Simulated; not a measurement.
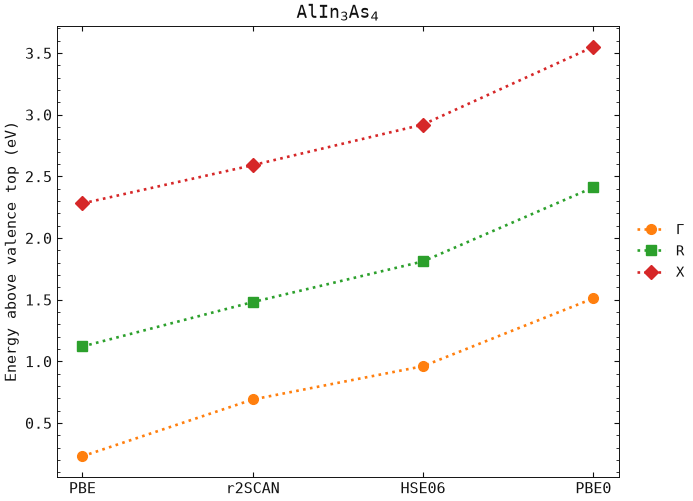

Lowest conduction level at each named k point, counted from the valence-band top at Γ, by several methods on one cell of AlIn$_{3}$As$_{4}$ (ordered alloy on zincblende lattice), space group P-43m, 8 atoms in the cell, relaxed with r2SCAN; cubic a = 5.995 Å. All runs are without spin-orbit coupling and carry no moments.

Does PBE0 shift these levels rigidly from PBE?

Answer. The shifts are +1.28 eV at Γ, +1.29 eV at R and +1.27 eV at X, and at points that aren't plotted +1.39 eV (M): over the named points that both runs hold, a spread of 0.12 eV on a mean of 1.31 eV, so one shift describes them well.

How do the methods rank at Γ?

Answer. From low to high: PBE 0.23, r2SCAN 0.69, HSE06 0.96, PBE0 1.51 eV.

Do the methods agree on which of these conduction levels is lowest?

Answer. Yes: all put it at Γ.

```
method  program  Γ (eV)  R (eV)  X (eV)
   PBE  unnamed    0.23    1.12    2.28
r2SCAN  unnamed    0.69    1.48    2.59
 HSE06  unnamed    0.96    1.81    2.92
  PBE0  unnamed    1.51    2.41    3.55
```

Settings. PBE: built-in PAW set, 4×4×4 k mesh, 420 eV cutoff, Fermi-Dirac smearing of 0.02 eV. r2SCAN: built-in PAW set, 4×4×4 k mesh, 500 eV cutoff, fixed occupations. HSE06: built-in PAW set, 4×4×4 k mesh, 420 eV cutoff, fixed occupations. PBE0: built-in PAW set, 4×4×4 k mesh, 420 eV cutoff, fixed occupations.

Spin-orbit coupling is left out, which matters for In and As. The cell was built by a generator and needn't be a form met in nature. r2SCAN, HSE06 and PBE0: the PAW data sets were made with another functional. LDA, GGA and most meta-GGA functionals understate gaps.

Wall time of the runs with 8 atoms in the input: r2SCAN single point, 11 s; PBE band structure, 15 s; HSE06 single point, 5.4 min; PBE0 single point, 5.9 min. They ran on 4 threads of AMD EPYC 7R43 (Zen 3). Launch command: `dft run input.yaml --threads 4 --pin off --max-ram 6451MiB --backend cpu --events-out ev --progress --plain --runs-dir out`. The times give a sense of scale, and aren't a controlled comparison. The hosts were shared, and the program was a development build.
